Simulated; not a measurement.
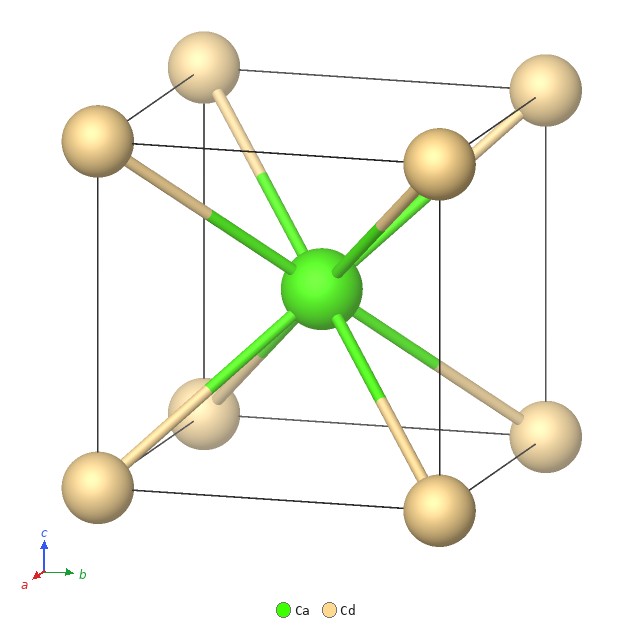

An orthographic ball-and-stick view of the structure, slightly off an axis. Lines trace the edges of the simulation cell.

The program read this input:
```yaml
crystal:
  lattice:
    - [3.8592113238, 0.0, 0.0]
    - [0.0, 3.8592113238, 0.0]
    - [0.0, 0.0, 3.8262613145]
  atoms:
    - { symbol: Ca, position: [0.5, 0.5, 0.5] }
    - { symbol: Cd, position: [0.0, 0.0, 0.0] }
basis:
  ecutwfc: 500
kpoints:
  mp_grid: { grid: [14, 14, 16] }
  band_path:
    path:
      - [[0.0, 0.0, 0.0], [0.0, 0.5, 0.0], [0.5, 0.5, 0.0], [0.0, 0.0, 0.0], [0.0, 0.0, 0.5], [0.0, 0.5, 0.5], [0.5, 0.5, 0.5], [0.0, 0.0, 0.5]]
      - [[0.0, 0.5, 0.0], [0.0, 0.5, 0.5]]
      - [[0.5, 0.5, 0.0], [0.5, 0.5, 0.5]]
    npoints: 14
hamiltonian:
  xc: r2scan
scf:
  occupations: { method: gaussian, width: 0.1 }
  n_extra_bands: 6
output:
  forces: true
  stress: true
  eigenvalues: true
  populations: true
  dos: { projected: true, de: 0.02, nscf_kmesh: { grid: [17, 17, 20] } }
  bader: true
  write_density: true
  write_potential: true
  elf: true
  volumetric_format: npy
```
Run as:
```sh
dft run input.yaml --threads 1 --pin off --max-ram 2560MiB --backend cpu --events-out ev --progress --plain --runs-dir out
```

Method: DFT r2SCAN, scalar-relativistic, plane waves, PAW; plane-wave cutoff 500 eV, k-point mesh 14×14×16, Gaussian smearing of 0.1 eV, no spin polarisation.

What does a Bader analysis give?

Ca +1.32 e; Cd -1.32 e.

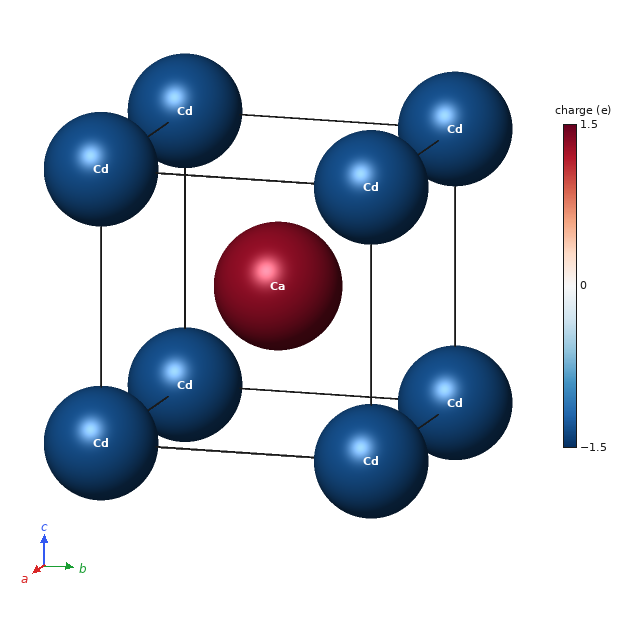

The atoms coloured by those charges.

Starting structure: a structure type filled with these elements by a generator (whether the compound takes this form wasn't checked). Earlier steps of the study may have refined or changed the cell and positions. The program was used for an electronic-structure calculation on it.

The r2SCAN single point behind this (2 atoms in its input) took 78 s (wall time) on one thread of Arm Neoverse V2, with a peak memory of 0.82 GiB. The host was shared with other jobs. The program was a development build.
